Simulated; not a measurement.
MoSe

Input

```
crystal:
  lattice:
    - [0.0, 2.6101627283, 2.6101627283]
    - [5.2203254566, 2.6101627283, 2.6101627283]
    - [5.2203254566, 5.2203254566, 0.0]
  atoms:
    - { symbol: Mo, position: [1.0, 0.0, 0.0], spin: 2.0 }
    - { symbol: Se, position: [0.5, 0.5, 0.0] }
    - { symbol: Mo, position: [1.0, 0.0, 0.5], spin: -2.0 }
    - { symbol: Se, position: [0.5, 0.5, 0.5] }
basis:
  ecutwfc: 420
kpoints:
  mp_grid: { grid: [14, 14, 7] }
hamiltonian:
  xc: pbe
scf:
  occupations: { method: gaussian, width: 0.1 }
  lower_state_search: "off"
output:
  forces: true
  stress: true
  eigenvalues: true
  populations: true
  write_density: true
  write_potential: true
  elf: true
  volumetric_format: npy
magnetization:
  spin_polarized: true
```

Command:

```sh
dft run input.yaml --threads 1 --pin off --max-ram 2560MiB --backend cpu --events-out ev --progress --plain --runs-dir out
```

Below, planes, directions and counts refer to the cell of the magnetic structure (a = 3.69 Å, b = 3.69 Å, c = 5.22 Å, α = 90.00°, β = 90.00°, γ = 90.00°).

Space group Fm-3m (the run itself found P4/mmm); started from the rock salt prototype, which need not be the ambient phase; computed pressure about 7 GPa in this cell; spin-polarised.

All numbers below come from an electronic-structure code, DFT PBE, scalar-relativistic, plane waves, PAW.

Core electrons are frozen (PAW), and the valence fields are smoothed inside the atomic spheres.

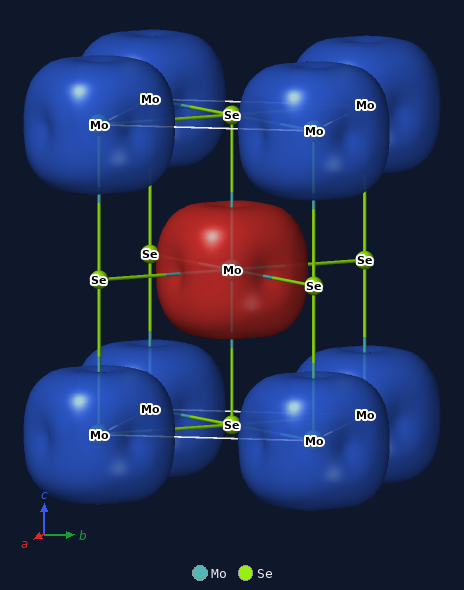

Figure 1. Isosurfaces of the spin density at +0.06 (blue) and −0.06 e/Å³ (red), seen slightly off an axis. Sticks mark near contacts.

**Describe the spin distribution.**

The largest spin moments sit on Mo: +1.6 μB and −1.6 μB in one cell of 4 atoms: antiferromagnetic in this solution, which needn't be the ground state, with some nearest magnetic neighbours parallel and some opposed. The cell of the calculation (4 atoms) carries 0.0 μB of net spin moment.

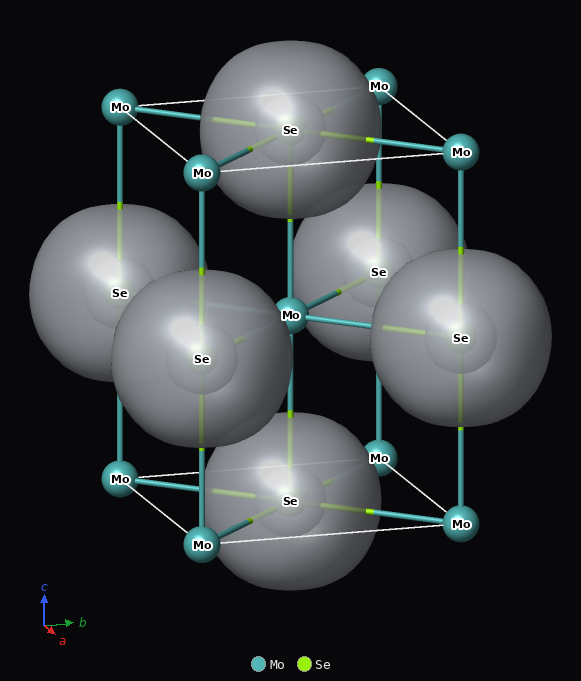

Figure 2. Isosurface of the ELF at 0.55 (grey), seen slightly off an axis. Core shells and regions of very low density are left out. Sticks mark near contacts.

**Where are the electrons localised?**

The surface consists of two regions wrapped around Se (the valence shell of each), counted in one cell of 4 atoms. Any copies at cell faces, edges or corners count once. Along the contacts the grid gives the following. Mo–Se (2.61 Å): the ELF is about 0.35 at the midpoint.

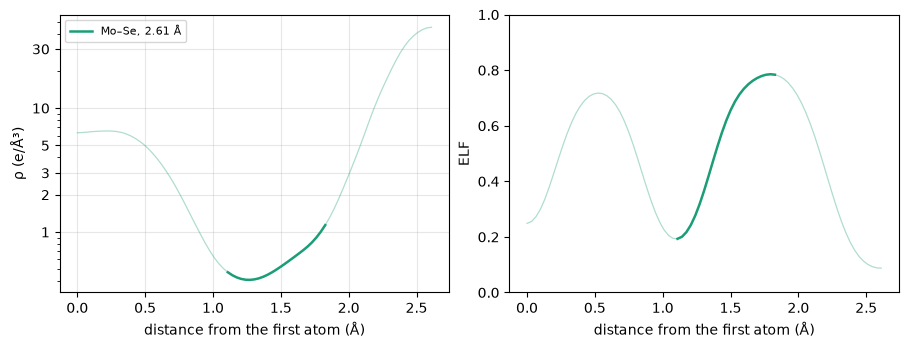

Figure 3. Valence electron density and ELF along straight lines between neighbouring atoms. Thin, pale parts lie inside the atomic spheres.

**What can be read from the curves?**

Mo–Se (2.61 Å): ρ is about 0.41 e/Å³ halfway; the ELF is about 0.35 at the midpoint.

**Does the calculation give a band gap?**

It has no gap at the Fermi level in this calculation; for some compounds with open d or f shells that is a failure of the functional, or of the magnetic order tried, and not a property.

Timing: a run of the PBE single point behind this (4 atoms in its input) took 24 s of wall time on one thread of Intel Xeon 6975P-C (Granite Rapids), with a peak memory of 0.75 GiB. The host was shared, and the program was a development build.
